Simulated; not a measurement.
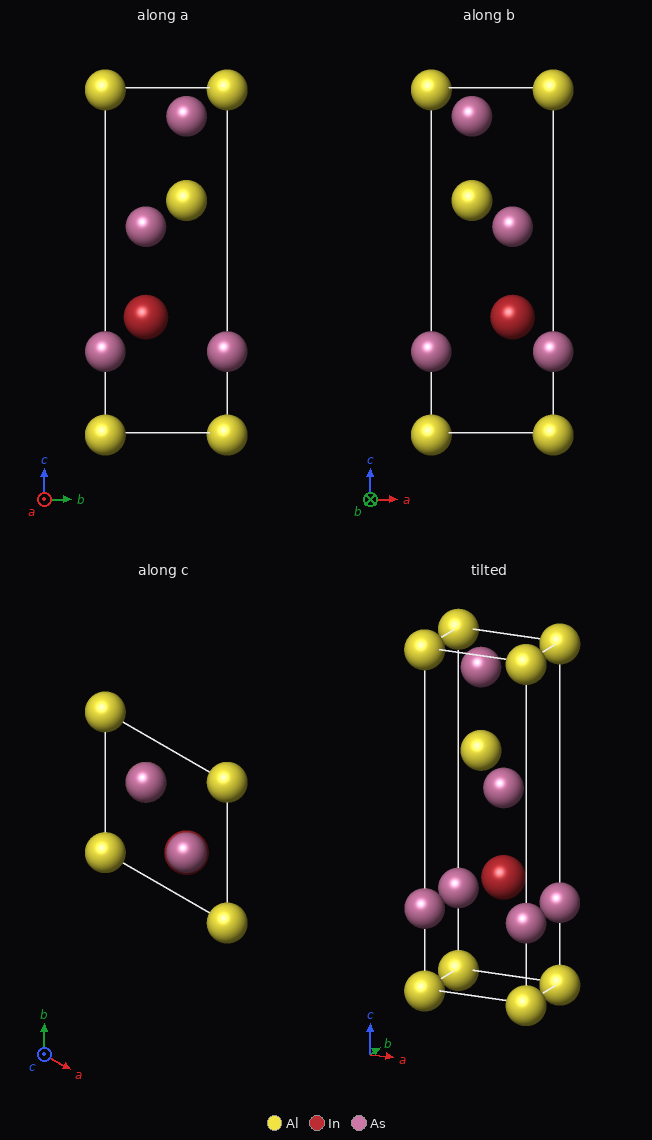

The crystal in a spheres-only representation, seen along the a axis, along the b axis, along the c axis and slightly off an axis. The box is the conventional unit cell; atoms on or close to its faces, edges and corners are drawn wherever they repeat.

Lattice parameters: a = 4.1554 Å, b = 4.1554 Å, c = 10.1900 Å, α = 90.000°, β = 90.000°, γ = 120.000°.

### Give the atomic positions as a CIF in P1 with every atom of the cell, with free fractional coordinates to two decimals.

```cif
data_structure
_symmetry_space_group_name_H-M 'P 1'
_symmetry_Int_Tables_number 1
_cell_length_a 4.1554
_cell_length_b 4.1554
_cell_length_c 10.1900
_cell_angle_alpha 90.000
_cell_angle_beta 90.000
_cell_angle_gamma 120.000
_cell_volume 152.38
loop_
_atom_site_label
_atom_site_type_symbol
_atom_site_fract_x
_atom_site_fract_y
_atom_site_fract_z
_atom_site_occupancy
Al1 Al 0.00 0.00 0.99 1
Al2 Al 0.3333 0.6667 0.67 1
In1 In 0.6667 0.3333 0.34 1
As1 As 0.00 0.00 0.24 1
As2 As 0.6667 0.3333 0.60 1
As3 As 0.3333 0.6667 0.92 1
```

Origin of the cell: a structure type filled with these elements by a generator (whether the compound takes this form wasn't checked). Earlier steps of the study may have refined or changed the cell and positions. It was run through an electronic-structure code as a DFT input.

Run time: the PBE single point behind this (12 atoms in its input) took 6.5 s of wall time on 4 threads of Arm Neoverse V1, with a peak memory of 0.81 GiB. Command: `dft run input.yaml --threads 4 --pin off --max-ram 8192MiB --backend cpu --events-out ev --progress --plain --runs-dir out`. The host was shared, and the program was a development build.
